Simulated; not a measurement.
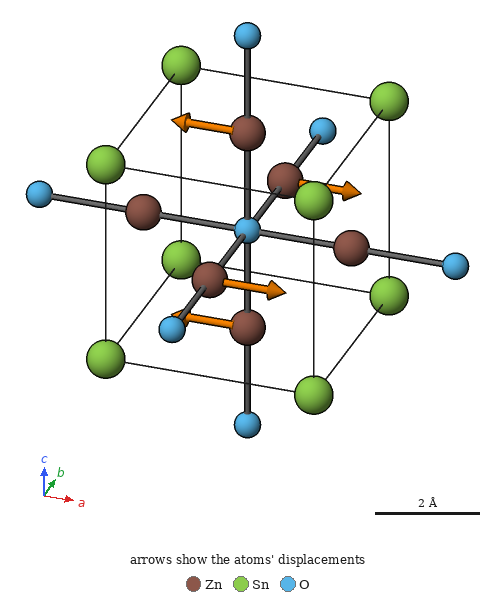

One vibrational mode of crystalline Zn₃SnO (a generated structure) at the zone centre. The orange arrows give the relative displacements of the atoms. A ball-and-stick model of the cell of the calculation, seen from a free direction.

Level of theory: DFT PBEsol, scalar-relativistic, plane waves, PAW.

Input
```yaml
crystal:
  lattice:
    - [4.2660043708, 0.0, 0.0]
    - [0.0, 4.2660043708, 0.0]
    - [0.0, 0.0, 4.2660043708]
  atoms:
    - { symbol: Zn, position: [0.0, 0.5, 0.5] }
    - { symbol: Zn, position: [0.5, 0.0, 0.5] }
    - { symbol: Zn, position: [0.5, 0.5, 0.0] }
    - { symbol: Sn, position: [0.0, 0.0, 0.0] }
    - { symbol: O, position: [0.5, 0.5, 0.5] }
basis:
  ecutwfc: 420
kpoints:
  mp_grid: { grid: [8, 8, 8] }
hamiltonian:
  xc: pbesol
scf:
  occupations: { method: fermi_dirac, width: 0.15 }
output:
  eigenvalues: true
phonons:
  method: dfpt
  eigenvectors: true
  qmesh: [4, 4, 4]
  temperatures: { t_max: 1000, t_step: 100 }
  qpath:
    path:
      - [[0.0, 0.0, 0.0], [0.0, 0.5, 0.0], [0.5, 0.5, 0.0], [0.0, 0.0, 0.0], [0.5, 0.5, 0.5], [0.0, 0.5, 0.0]]
      - [[0.5, 0.5, 0.5], [0.5, 0.5, 0.0]]
    npoints: 8
```

Run as
```bash
dft run input.yaml --threads 2 --pin off --max-ram 6144MiB --backend cpu --events-out ev --progress --plain --runs-dir out
```

The frequencies depend somewhat on the k-mesh and the smearing.

**Describe the mode and give its frequency.**

This is the T₂u mode (triply degenerate; one member of the set is drawn) at 60i cm⁻¹, optical level 2 of 4, counted from below, silent by symmetry (neither infrared- nor Raman-active). The Sn and O atoms stay at rest; atoms of one kind move against one another, with no net shift of their sublattice; the O–Zn bond lengths don't change to first order, so for these it is a bending, tilting or sliding motion. The frequency is imaginary, so the structure is unstable against this distortion. Freezing in the drawn pattern lowers the space group from Pm-3m to P-4m2 (No. 115).

The PBEsol phonon run behind this needed 21 min of wall time on 2 threads of Intel Xeon 6975P-C (Granite Rapids), with a peak memory of 3.7 GiB. The host was shared, and the program was a development build.
